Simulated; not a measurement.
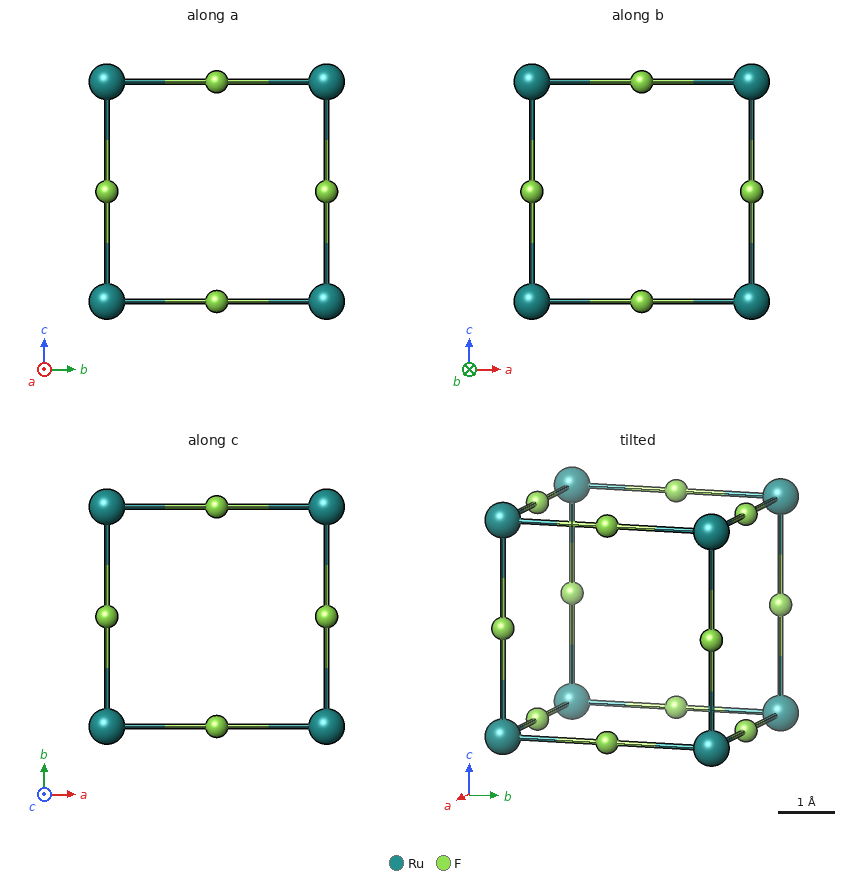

Shown here is a ball-and-stick view of the crystal, taken along the a axis, along the b axis, along the c axis and slightly off an axis. Thin lines show the conventional unit cell, with boundary atoms drawn in all their periodic places.

Lattice parameters: a = 3.984 Å, b = 3.984 Å, c = 3.984 Å, α = 90.00°, β = 90.00°, γ = 90.00°. Put a along x and b in the xy plane.

From the views, write a POSCAR file.

Answer.
```
Ru F
1.0
     3.984    0.000    0.000
     0.000    3.984    0.000
     0.000    0.000    3.984
Ru F
1 3
Direct
  0.0000 0.0000 0.0000
  0.5000 0.0000 0.0000
  0.0000 0.5000 0.0000
  0.0000 0.0000 0.5000
```

The model is a generated cell, made by putting these elements into a known structure type (the compound may or may not exist in this form); its atoms and cell weren't optimised. A calculation with the program used it as input.

Run time: the run behind this (4 atoms in its input) took 2.3 min of wall time on one thread (processor not recorded). The program was a development build.
